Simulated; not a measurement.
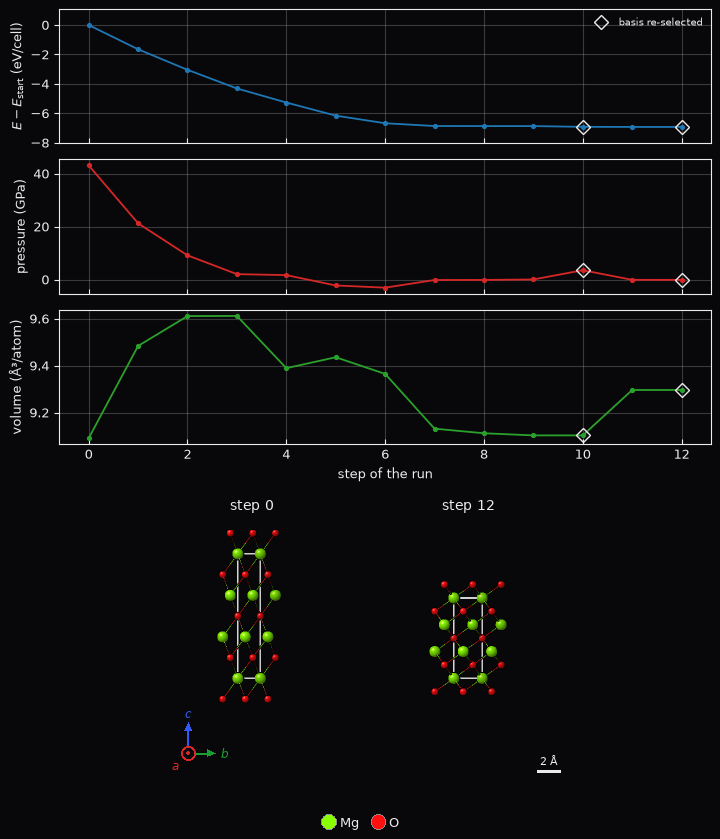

First and last geometry of a relaxation of solid MgO (built on the CuPt (L1_1)_166 type) (coarse preliminary run), with the history of the run. A ball-and-stick model of the conventional cell (3 times the calculation's cell), seen along the a axis. Lengths and directions refer to the drawn axes.

Case: CuPt (L1_1) type (R-3m, No. 166).

Level of theory: DFT r2SCAN, scalar-relativistic, plane waves, PAW.

Input
```yaml
crystal:
  lattice:
    - [1.1811496351, 0.6819370598, 3.7621803193]
    - [-1.1811496351, 0.6819370598, 3.7621803193]
    - [0.0, -1.3638741196, 3.7621803193]
  atoms:
    - { symbol: Mg, position: [0.0, 0.0, 0.0] }
    - { symbol: O, position: [0.5, 0.5, 0.5], spin: 0.61 }
basis:
  ecutwfc: 500
kpoints:
  mp_grid: { grid: [12, 12, 12] }
hamiltonian:
  xc: r2scan
scf:
  occupations: { method: gaussian, width: 0.1 }
  lower_state_search: "off"
output:
  forces: true
  stress: true
  eigenvalues: true
  populations: true
magnetization:
  spin_polarized: true
relax:
  adjacent_minimum: "off"
  f_tol: 0.04
  max_steps: 70
  cell: { stress_tol: 0.4 }
```

Launched with:
```bash
dft run input.yaml --threads 1 --pin off --max-ram 3072MiB --backend cpu --events-out ev --progress --plain --runs-dir out
```

### Read the history and describe the run.

It converged. Over 10 accepted moves (12 points after the start) the energy falls by 6.923 eV per cell of the calculation. All forces vanish by symmetry, so only the cell relaxes. The pressure goes from 43.12 to −0.11 GPa. The SCF was repeated twice at an unchanged geometry on a basis and grid sized afresh for the cell, which shifted the energy by 51.0 meV per cell of the calculation at most. The atoms keep their places relative to the cell (all moves are under 0.005 Å). Cell: a = b 2.362 → 2.973 Å (+25.8 %), c 11.287 → 7.288 Å (−35.4 %). Volume +2.3 %. Near-neighbour distances that change, for instance: Mg1–Mg1 2.362 → 2.973 Å, Mg1–O2 2.324 → 2.103 Å. Bond angles that change, for instance: Mg1–O2–Mg1 118.9° → 90.0°, Mg1–O2–Mg1 61.1° → 90.0°, O2–Mg1–O2 118.9° → 90.0°. The space group (tolerance 0.01 Å) goes from R-3m (No. 166) to Fm-3m (No. 225). The program noted that the starting moments weren't kept. The run took 110 s on 1 thread of Intel(R) Xeon(R) 6975P-C (Granite Rapids), with other jobs on the host, peak memory 0.49 GiB.

```
step  E − E(0), meV/atom  pressure, GPa  volume, Å³/atom                      note
   0                0.00          43.12            9.091                          
   1             -823.17          21.26            9.484                          
   2            -1520.23           9.16            9.611                          
   3            -2153.82           2.06            9.612                          
   4            -2631.78           1.69            9.389                          
   5            -3076.68          -2.21            9.436                          
   6            -3335.52          -3.05            9.365                          
   7            -3429.56          -0.16            9.132                          
   8            -3432.40          -0.13            9.112                          
   9            -3432.41           0.05            9.103                          
  10            -3457.89           3.55            9.103  same geometry, new basis
  11            -3461.23          -0.09            9.297                          
  12            -3461.32          -0.11            9.297  same geometry, new basis
```
